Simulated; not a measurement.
W

```
CELL_PARAMETERS angstrom
3.40686 0.00000 0.00000
0.00000 3.40686 0.00000
0.00000 0.00000 2.81055
ATOMIC_POSITIONS crystal
W 0.00000 0.00000 0.00000
W 0.50000 0.50000 0.50000
```

Space group I4/mmm; built by placing these elements on a known structure type; computed pressure about 2 GPa in this cell.

Computed with DFT, PAW plane waves, PBE.

Question: Predict the electron localisation function between the atoms.

Answer: W–W (2.79 Å): the ELF is about 0.35 at the midpoint.

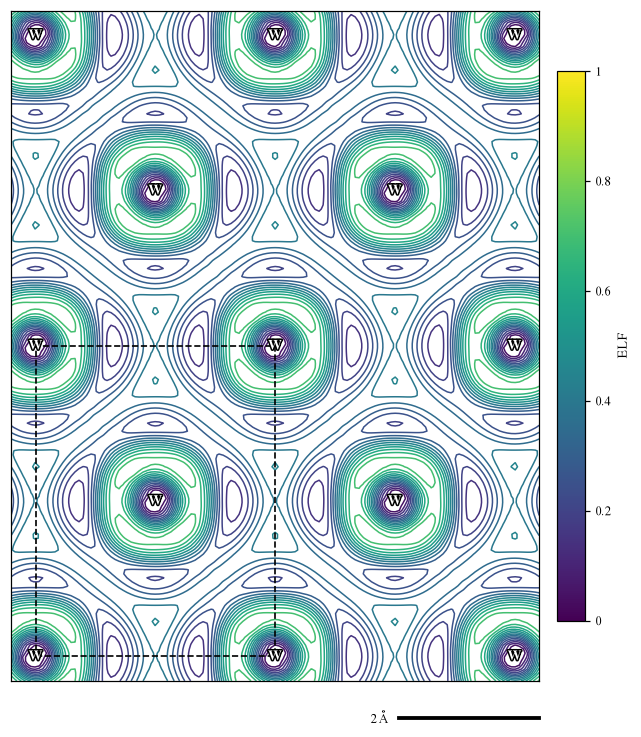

Computed electron localisation function on the (101̄) plane of the conventional cell. 

Run time: the run behind this took 14 s (wall time) on one thread (processor not recorded). The program was a development build.
